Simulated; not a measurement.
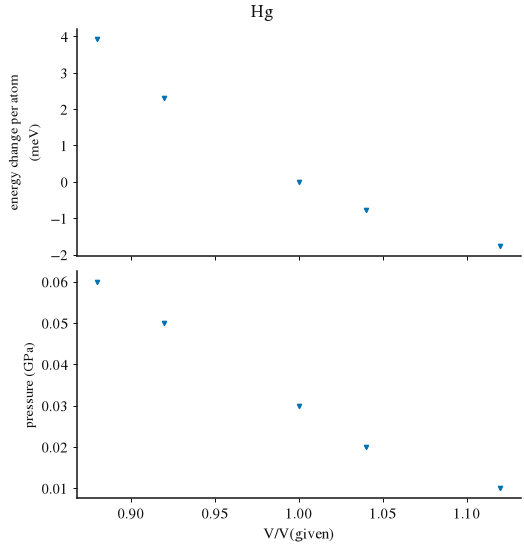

Plotted: energy change per atom and pressure against V/V(given) for Hg, space group P6/mmm (No. 191).

Cell as given: a = 8.715 Å, b = 8.715 Å, c = 5.333 Å, α = 90.00°, β = 90.00°, γ = 120.00°; 3 atoms.

How it was computed, with an electronic-structure code: plane-wave DFT, scalar-relativistic PAW made under PBE with cores redone for the functional, no dispersion; the given relaxed cell is scaled uniformly, energy at zero smearing counts from the unscaled cell, pressure at the given Fermi-Dirac smearing is positive in compression. Level: revPBE, no spin polarisation.

wave cutoff 420 eV; smearing width 0.1 eV; k mesh 5×5×7.

V(given) is 116.93 Å³/atom.

The points at V/V(given) 0.96 and 1.08 are left out of the plot. What values does the calculation give there?

```
V/V(given)  energy change per atom (meV)  pressure (GPa)
      0.96                          1.01            0.04
      1.08                         -1.35            0.02
```

Note: no dispersion: the cell expands far past the measured one; the volumes run don't bracket the minimum of the energy, so any equilibrium value is extrapolated.

Run times: 7 timed runs behind this (revPBE equation of state; inputs of 3 atoms) took 3.2 to 5.4 s of wall time each (median 3.8 s), on 2 threads of Arm Neoverse V2. The hosts were shared, and the program was a development build.
